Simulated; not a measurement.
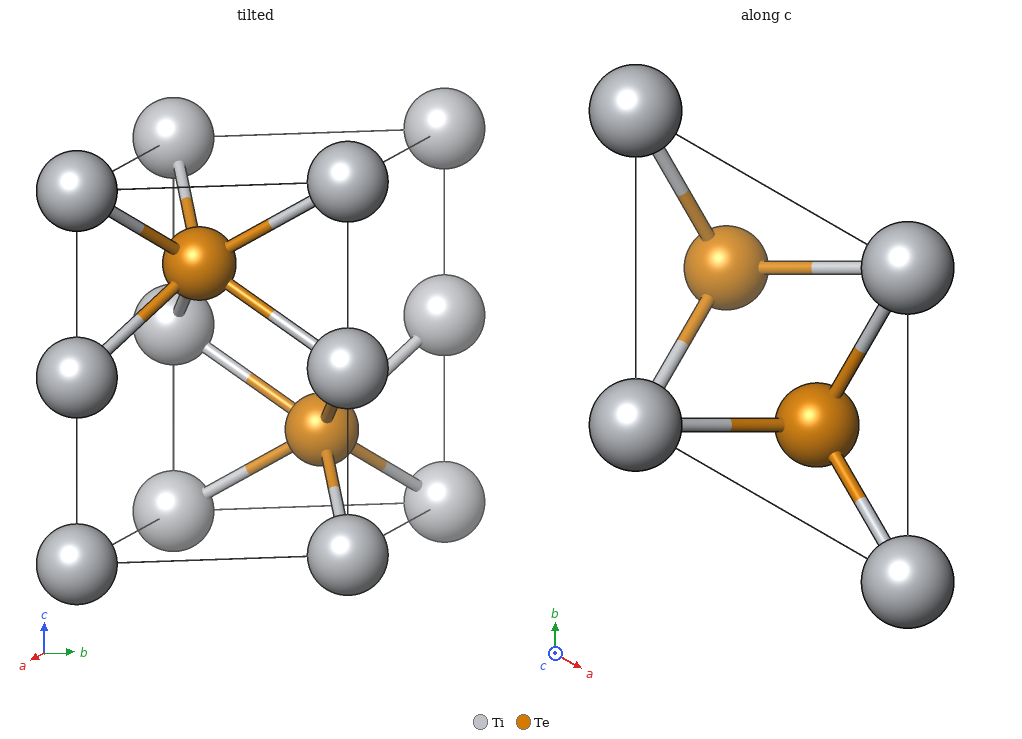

The figure gives a ball-and-stick picture of the atoms, viewed slightly off an axis and along the c axis. The conventional unit cell is outlined; an atom on or near a face, edge or corner is repeated at each equivalent position.

TiTe, nickel arsenide (NiAs) type, space group P6_3/mmc (No. 194), a = 4.255 Å, b = 4.255 Å, c = 5.912 Å, α = 90.00°, β = 90.00°, γ = 120.00°. It goes back to a structure type filled with these elements by a generator (whether the compound takes this form wasn't checked). Earlier steps of the study, as a rule a relaxation of our own, may have changed the cell and positions, so they can lie some per cent off the listed ones. It was the input of a calculation with the program.

This one geometry was computed with an electronic-structure code (DFT, plane waves, PAW) at three levels of theory: PBEsol, PBE and LDA.

Question: Which level gives the highest pressure at this volume, and what does that say about its equilibrium volume?

Answer: Highest: PBE (0.0 GPa), which points to the largest equilibrium volume. Lowest, with the smallest volume: LDA (-6.6 GPa). Levels within 0.5 GPa of each other can't be told apart.

Question: How does the band gap change with the level of theory?

Answer: All levels give a metal.

Question: Collect the results in a table.

Answer:
| level | cutoff (eV) | k-mesh of the run's cell | gap (eV) | pressure (GPa) | absolute moment (μB/atom) |
| --- | --- | --- | --- | --- | --- |
| PBEsol | 420 | 10×10×6 | metal | -3.7 | 0.61 |
| PBE | 420 | 10×10×6 | metal | 0.0 | 0.62 |
| LDA | 420 | 10×10×6 | metal | -6.6 | 0.48 |

Gaps are taken on the k-mesh, the band path or extra points of each run.

Wall-clock times with 4 atoms in the input: LDA single point, 14 s; PBEsol single point, 14 s; PBE single point, 48 s. They ran on 2 threads of Arm Neoverse V2. Launch command: `dft run input.yaml --threads 2 --pin off --max-ram 2662MiB --backend cpu --events-out ev --progress --plain --runs-dir out`. Each time covers all that its run computed. The hosts were shared with other jobs. The program was a development build.
